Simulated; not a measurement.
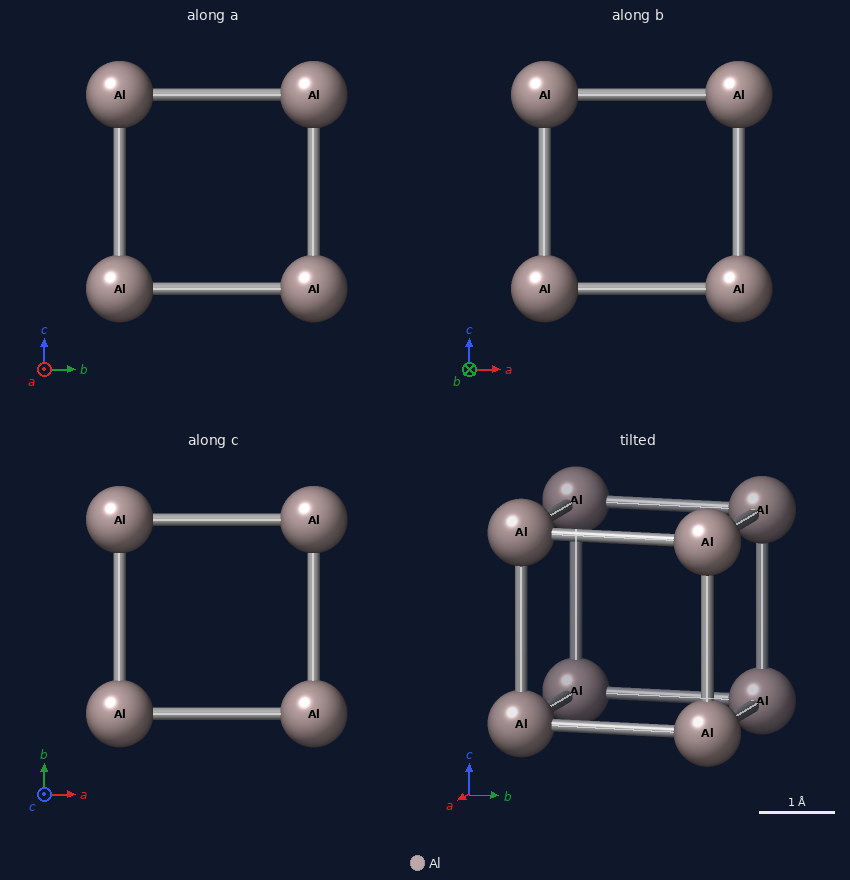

Crystal structure, ball-and-stick style, seen along the a axis, along the b axis, along the c axis and slightly off an axis. One conventional unit cell is framed, with atoms on its boundary repeated.

Lattice parameters: a = 2.608 Å, b = 2.608 Å, c = 2.608 Å, α = 90.00°, β = 90.00°, γ = 90.00°. Put a along x and b in the xy plane.

Convert the drawing into a POSCAR file.

Answer.
```
Al
1.0
     2.608    0.000    0.000
     0.000    2.608    0.000
     0.000    0.000    2.608
Al
1
Direct
  0.0000 0.0000 0.0000
```

The structure was taken from a structure type filled with this element by a generator (whether the element takes this form wasn't checked). Earlier steps of the study may have refined or changed the cell and positions. An electronic-structure calculation with the program was run on it.

At this level of theory the cell isn't at rest (compressed, at 10 GPa), so its distances can differ from those at equilibrium, the more so the softer the solid.

Cost: the PBE equation of state behind this took 1 s of wall time on one thread of Intel Xeon Platinum 8259CL (Skylake/Cascade Lake). The host was shared, so the time is rough. The program was a development build.
